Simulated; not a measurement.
# SnGe: single-point calculation

SnGe (F-43m, 2 atoms in the cell), computed with DFT, PBEsol, plane waves, PAW, no spin polarisation.

The structure was built on a prototype by a generator. The run did not end well. The geometry comes from this level: r2SCAN. Figures and captions count atoms from 1; the log counts them from 0 in places.

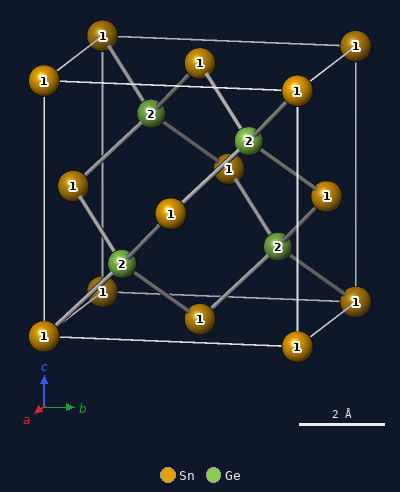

Fig. 1: The input geometry (ball-and-stick view of the cell 4 times as large as that of the calculation, set on its symmetry axes, seen slightly off an axis; atoms are numbered from 1 in the order of the input). Near neighbours in the crystal (not all of them lie inside the picture): Sn has 4 Ge at 2.65 Å; Ge has 4 Sn at 2.65 Å.

Input file:
```yaml
crystal:
  lattice:
    - [0.0, 3.065589199, 3.065589199]
    - [3.065589199, 0.0, 3.065589199]
    - [3.065589199, 3.065589199, 0.0]
  atoms:
    - { symbol: Sn, position: [0.0, 0.0, 0.0] }
    - { symbol: Ge, position: [0.25, 0.25, 0.25] }
kpoints:
  mp_grid: { grid: [6, 6, 6] }
hamiltonian:
  xc: pbesol
scf:
  occupations: { method: fermi_dirac, width: 0.02 }
  n_extra_bands: 4
  max_iter: 3
output:
  forces: true
  stress: true
  eigenvalues: true
```

Hardware: 4 threads of Arm Neoverse N1, 98 GiB of memory available, shared host.

Run as:
```bash
dft run input.yaml --threads 4 --pin off --max-ram 3686MiB --backend cpu --events-out ev --progress --plain --runs-dir out
```

What the program printed:
```
scf.n_extra_bands = 4 over 14 filled bands (N_el = 28.0): the run solves 18 bands
Engine: dft, aarch64-unknown-linux-gnu
Pseudopotentials: kind: paw
Pseudopotential: Sn, paw, valence charge 14, recommended cutoff 420 eV (normal), Sn.paw
Pseudopotential: Ge, paw, valence charge 14, recommended cutoff 420 eV (normal), Ge.paw
Functional definition: PBEsol
  exchange = pbesol_x
  correlation = pbesol_c
Crystal: 2 atoms, lattice volume = 57.620 Å³
Basis set: ecut = 420 eV, 1139 PW (Γ), exchange–correlation on 60×60×60 points (8 copies of the dense FFT grid, shifted against one another)
Bands: 18, of which v1, the nominal top of the filled ones, is band 14 counted from 1 (13 counted from 0)
Symmetry: 24 space group operations
Space group: F-43m (ITA 216), of the structure as read, at distance tolerance 3.9e-5 Å
k-points: 16 of 216 (time reversal used)
Non-local potential: Sn, projectors of the file, l = 0: 2, l = 1: 2, l = 2: 2, l = 3: 2
Non-local potential: Ge, projectors of the file, l = 0: 2, l = 1: 2, l = 2: 3, l = 3: 1
PAW form: soft (Blöchl's): semilocal exchange-correlation on the pseudo side does not see the compensation charge
PAW frozen core: Sn, regenerated for the run's functional, and the local potential with it (the file was generated under x = pbe(κ = 0.804, μ = 0.2195149727645171), c = pbe(β = 0.06672455060314922))
PAW frozen core: Ge, regenerated for the run's functional, and the local potential with it (the file was generated under x = pbe(κ = 0.804, μ = 0.2195149727645171), c = pbe(β = 0.06672455060314922))
PAW one-centre angular grid: Sn, 590 points (default); XC on 64 Gauss nodes
PAW one-centre angular grid: Ge, 590 points (default); XC on 64 Gauss nodes
Initial density: superposition of atomic densities (neutral atoms: chi_scale 0, normalization atom), corrected by the library's trained network
Initial wavefunctions: pseudopotential atomic-orbital guess
Functional: x = pbesol(κ = 0.804, μ = 0.12345679012345678), c = pbesol(β = 0.046)
SCF iter   1: F=—  HF=-10203.151707 eV  |F-HF|=—  |Δ(HF+E_count)|=         —  Δρ=2.73e-3  dr2=3.89e-3  ethr=1.77e-3  ⟨swp⟩=4.4  Hψ=2928  notcnv=0
preconditioner: auto → none  [insulator: Δε(μ)=0.337 eV  Ē_g=21.511 eV  σ=0.020 eV  W_gap=0.50  n_scr=14 (ndim 8)  ℏωp=25.9 eV  f_vac=0.090  D(μ)=0.47/eV (n_scr^D=0)  ε∞_Penn≈2.4]
SCF iter   2: F=—  HF=-10203.150685 eV  |F-HF|=—  |Δ(HF+E_count)|=   1.02e-3  Δρ=7.65e-4  dr2=2.96e-4  ethr=1.39e-5  ⟨swp⟩=3.0  Hψ=1482  notcnv=0
SCF iter   3: F=—  HF=-10203.150822 eV  |F-HF|=—  |Δ(HF+E_count)|=   1.38e-4  Δρ=3.36e-4  dr2=4.51e-5  ethr=1.06e-6  ⟨swp⟩=2.9  Hψ=1175  notcnv=0
Error: did not converge after 3 iterations: dr2 = 4.51e-5 (threshold 1.00e-7), under the density mixer `msr1`, which `scf.mixing.algorithm: auto` chose by the deck's other keys (type `scf.mixing.algorithm: msr1` to keep it); raise `scf.max_iter`, which need not help a stalled SCF, or adjust the mixing (`scf.mixing`) or, under a smearing, its width (`scf.occupations.width`, in either direction: another width is another result); this SCF holds its density and magnetisation to the symmetry operations that it keeps, and cannot end on a state that breaks one of them: if the state sought breaks one, re-run with `crystal.symmetry.detect: false`, without `crystal.symmetry.time_reversal: true`, on a non-collinear deck whose state breaks time reversal, with `crystal.symmetry.time_reversal: false` beside it (there exact exchange or a DFT+U term alone can polarise the run; a magnetic state wants starting moments), where the deck allows it (that run may end on another state, and need not converge either); this run sums exchange and correlation on more points than the dense box has (`basis.xc_grid`), where a deck that converges on the dense box may not converge: try another level (where the key is left out runs that use forces, runs that use the stress, dielectric runs by a finite field, finite-displacement phonons, runs of phonons.displacement_patterns under a GGA or a meta-GGA, phonons by method: dfpt, dielectric runs by the response, runs on support functions, runs on PAW files under a meta-GGA or a hybrid on one, runs at kind: all_electron or under a hybrid on a GGA, runs under a text's formulas of a gradient, and runs on PAW files that evaluate rPW86 or Becke's exchange or LYP's correlation can take a finer level, which can go by the root key accuracy; a number is taken as typed), or, where it is served, `1`, the dense box, on which forces and the stress change with where the atoms sit on the grid; a lower level also moves a field's Born charges, by the response (dielectric, § Limitations, in the input reference) or by a finite field; under a meta-GGA, try another mixer (`scf.mixing.algorithm: anderson` or `broyden`); mind that the stability of the state on which such a run converges can go unchecked at the default of `scf.lower_state_search`; see `basis.xc_grid`, Limitations — the other mixer that `auto` picks from is left to try (`scf.mixing.algorithm: broyden`); it can need more iterations, either can converge an SCF that the other leaves open, and the two can end on different states; the input reference at `scf.mixing.algorithm` says more, and from which start to try it
```

What the run reported:

```json
{"quantity": "outcome", "value": "not converged"}
{"quantity": "space group (tolerance 0.01 Å)", "value": "F-43m (216)"}
{"quantity": "wall time", "value": "1 s (CPU time 2.8 s)"}
{"quantity": "peak memory", "value": "0.31 GiB"}
```

What went wrong:

Some settings of this run were drawn to be unusual or wrong. The run did not converge. Its last values are not results.
